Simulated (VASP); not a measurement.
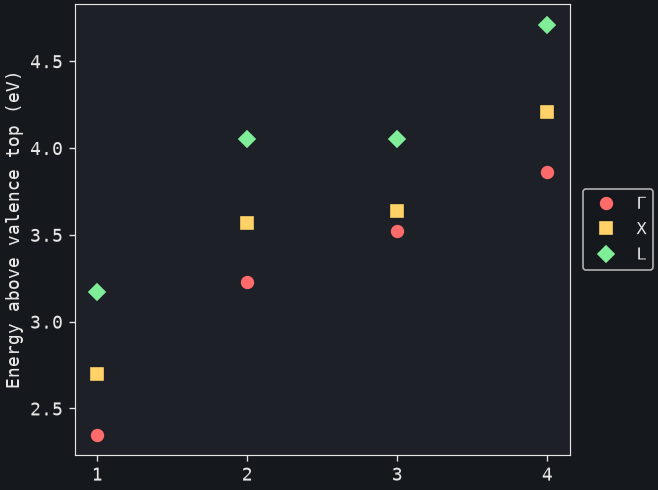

Lowest conduction level at each named k point, counted from the valence-band top at Γ, by several methods on one cell of zincblende MgTe, space group F-43m (No. 216), 2 atoms in the primitive cell; cubic a = 6.441 Å. All runs are without spin-orbit coupling and carry no moments.

Which column is which method? They are PBE0, HSE06, PBEsol and TB-mBJ.

1 is PBEsol; 2 is HSE06; 3 is TB-mBJ; 4 is PBE0.

```csv
method,program,Γ (eV),X (eV),L (eV)
PBEsol,VASP,2.35,2.70,3.17
HSE06,VASP,3.23,3.57,4.05
TB-mBJ,VASP,3.52,3.64,4.05
PBE0,VASP,3.86,4.21,4.71
```

Does PBE0 shift these levels rigidly from PBEsol?

The shifts are +1.51 eV at Γ, +1.51 eV at X and +1.54 eV at L: a spread of 0.03 eV on a mean of 1.52 eV, so one shift describes them well.

Settings. PBEsol: VASP PAW PBE potentials, release 64 (Mg, Te), 8×8×8 k mesh, 600 eV cutoff, Gaussian smearing of 0.03 eV (VASP). HSE06: VASP PAW PBE potentials, release 64 (Mg, Te), 6×6×6 k mesh, 520 eV cutoff, Gaussian smearing of 0.03 eV (VASP 6.6.1). TB-mBJ: VASP PAW PBE potentials, release 64 (Mg, Te), 8×8×8 k mesh, 520 eV cutoff, Gaussian smearing of 0.03 eV (VASP 6.6.1). PBE0: VASP PAW PBE potentials, release 64 (Mg, Te), 6×6×6 k mesh, 520 eV cutoff, Gaussian smearing of 0.03 eV (VASP 6.6.1).

These are four of the 5 methods that were run on this cell. The PAW data sets were made with another functional. Spin-orbit coupling is left out, which matters for Te. The usual form of MgTe is wurtzite or NiAs-type. LDA, GGA and most meta-GGA functionals understate gaps. TB-mBJ: this is a model potential built to give gaps, with no total energy.

Wall times with 2 atoms in the input: PBEsol cell relaxation, 23 s on one MPI rank; TB-mBJ band structure, 1.8 min on one MPI rank; PBE0 band structure, 4.8 min on 2 MPI ranks; HSE06 band structure, 5.3 min on 2 MPI ranks. They ran on Intel Xeon Platinum 8375C (Ice Lake) or Intel Xeon Platinum 8488C (Sapphire Rapids). Launch command of the longest: `mpirun -np 2 vasp_std > vasp.out`. The times give a sense of scale, and aren't a controlled comparison. The hosts were shared with other jobs.
